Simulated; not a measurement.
System: KPrS$_{2}$, space group R-3m (No. 166), 4 atoms in the cell, NaFeO2 type.

```yaml
crystal:
  lattice:
    - [2.06712, 1.19345, 7.50444]
    - [-2.06712, 1.19345, 7.50444]
    - [0.00000, -2.38691, 7.50444]
  atoms:
    - { symbol: K, position: [0.50000, 0.50000, 0.50000] }
    - { symbol: Pr, position: [0.00000, 0.00000, 0.00000] }
    - { symbol: S, position: [0.26670, 0.26670, 0.26670] }
    - { symbol: S, position: [0.73330, 0.73330, 0.73330] }
```

Method: DFT LDA+U+J, scalar-relativistic, plane waves, PAW, U = 4 eV, J = 0.7 eV on Pr f, no spin polarisation, 5×5×5 k mesh, 420 eV cutoff, Gaussian smearing of 0.05 eV.

How will the Pr f shell be filled?

Counting eigenvalues over 0.6 as filled, Pr has 2 filled f states (f²); the eigenvalues sum to 2.4. The small eigenvalues come from mixing with neighbours' orbitals.

The open f shell carries no moment in this run, so this isn't likely the ground state. Start of the run: no spin polarisation. Such runs often end in metastable states, so this need not be the lowest one. Spin-orbit coupling is left out, which matters for Pr.

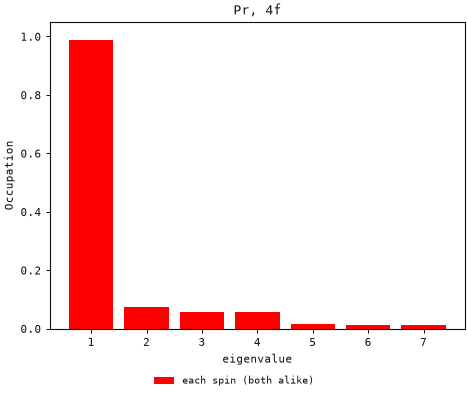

Eigenvalues of the local occupation matrix of the f shell (Löwdin-orthogonalised atomic projectors).

The run behind this (4 atoms in its input) took 2.8 s (wall time) on 4 threads of Intel Xeon 6975P-C (Granite Rapids), with a peak memory of 0.52 GiB. The command was `dft run input.yaml --threads 4 --pin off --max-ram 6144MiB --backend cpu --events-out ev --progress --plain --runs-dir out`. The host was shared, and the program was a development build.
